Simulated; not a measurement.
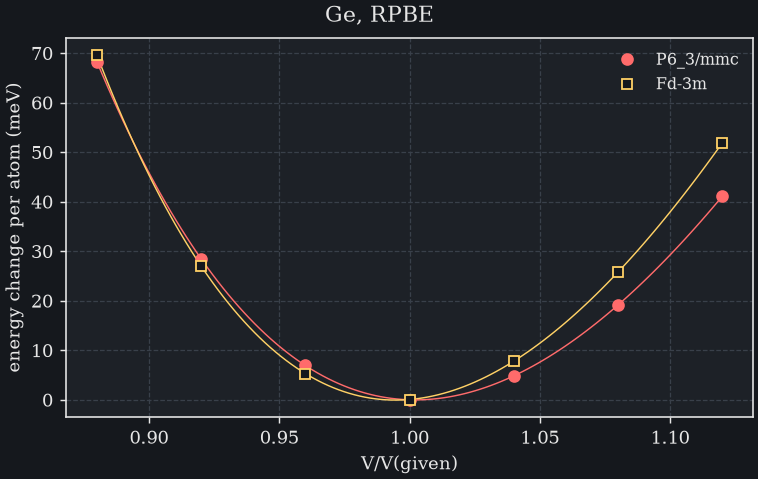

The picture above shows the energy change per atom against V/V(given), with one curve for each structure, for Ge. Each energy curve has its own zero, so the curves don't rank the structures.

Method: plane-wave DFT, scalar-relativistic PAW made under PBE with cores redone for the functional, no dispersion; the given relaxed cell is scaled uniformly, energy at zero smearing counts from the unscaled cell, pressure at the given Fermi-Dirac smearing is positive in compression. Level: RPBE, no spin polarisation.

| setting | value |
| --- | --- |
| wave cutoff | 420 eV |

Settings that differ: P6_3/mmc: k mesh 19×19×11, smearing width 0.1 eV; Fd-3m: k mesh 9×9×9, smearing width 0.05 eV; V(given) differs: P6_3/mmc 19.84 Å³/atom, Fd-3m 24.72 Å³/atom.

Tabulate the plotted points.

P6_3/mmc:
```json
{"V/V(given)": "0.88", "energy change per atom (meV)": "68.27"}
{"V/V(given)": "0.92", "energy change per atom (meV)": "28.47"}
{"V/V(given)": "0.96", "energy change per atom (meV)": "6.92"}
{"V/V(given)": "1.00", "energy change per atom (meV)": "0.00"}
{"V/V(given)": "1.04", "energy change per atom (meV)": "4.83"}
{"V/V(given)": "1.08", "energy change per atom (meV)": "19.12"}
{"V/V(given)": "1.12", "energy change per atom (meV)": "41.07"}
```

Fd-3m:
```json
{"V/V(given)": "0.88", "energy change per atom (meV)": "69.58"}
{"V/V(given)": "0.92", "energy change per atom (meV)": "27.09"}
{"V/V(given)": "0.96", "energy change per atom (meV)": "5.26"}
{"V/V(given)": "1.00", "energy change per atom (meV)": "0.00"}
{"V/V(given)": "1.04", "energy change per atom (meV)": "7.80"}
{"V/V(given)": "1.08", "energy change per atom (meV)": "25.85"}
{"V/V(given)": "1.12", "energy change per atom (meV)": "51.81"}
```

Cost: 14 timed runs behind this (RPBE equation of state; inputs of 2 atoms) needed 1 to 6.5 s of wall time each (median 2.6 s), on 2 to 4 threads (processor not recorded). The program was a development build.
